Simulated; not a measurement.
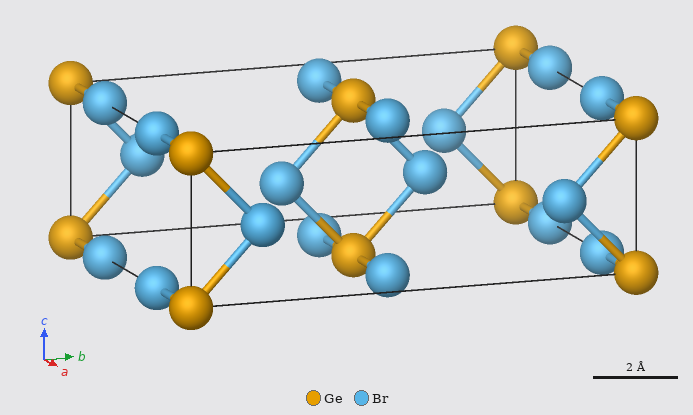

A ball-and-stick rendering, viewed slightly off an axis. Lines trace the edges of the conventional unit cell. Cell: a = 8.37 Å, b = 11.39 Å, c = 3.80 Å, α = 90.00°, β = 90.00°, γ = 90.00°.

Its origin is a structure type filled with these elements by a generator (whether the compound takes this form wasn't checked). Earlier steps of the study may have refined or changed the cell and positions. An electronic-structure calculation with the program was run on it.

Notes on the structure:

The stoichiometry is GeBr₄. The atoms follow space group Cmmm (No. 65); the Bravais lattice is base-centred orthorhombic. The cell comprises 2 formula units: 2 Ge, 8 Br. The coordination shell of Ge holds six Br in a distorted octahedral arrangement at about 2.4 to 2.6 Å. Br takes two kinds of site: 4j with two Ge in a bent arrangement at about 2.6 Å; 4g with one Ge at about 2.4 Å. The bonds build GeBr4 chains along [001].

The calculation: unnamed code, DFT PBE, scalar-relativistic, plane waves, PAW, with plane waves up to 420 eV, k-points about 0.17 Å⁻¹ apart, Gaussian smearing of 0.02 eV, no spin polarisation.

What does the calculation say: metal or gapped?

A semiconductor at this level, with a gap of 0.49 eV, indirect.

List the Bader charges.

Ge +1.35 e; Br -0.36 to -0.32 e.

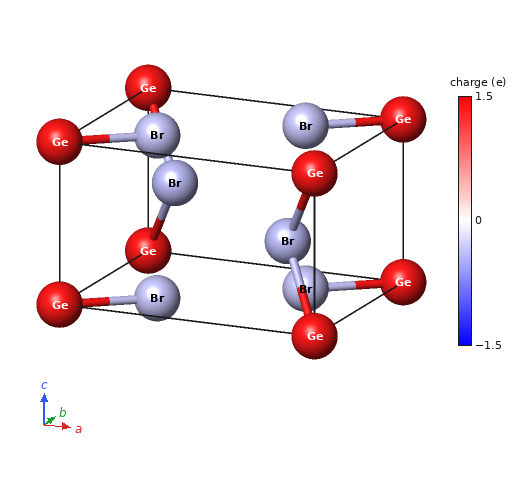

The atoms coloured by those charges. The run's cell of 5 atoms is drawn, so axes and origin can differ from the first picture.

Are forces and stress small enough to call this relaxed?

Yes. All forces vanish to within 0.01 eV/Å. The pressure is 0.0 GPa, close to zero.

Time and hardware: the PBE single point behind this (5 atoms in its input) needed 2.3 min (wall time) on one thread of Arm Neoverse V2, with a peak memory of 0.89 GiB. Command: `dft run input.yaml --threads 1 --pin off --max-ram 2048MiB --backend cpu --events-out ev --progress --plain --runs-dir out`. The host was shared with other jobs. The program was a development build.
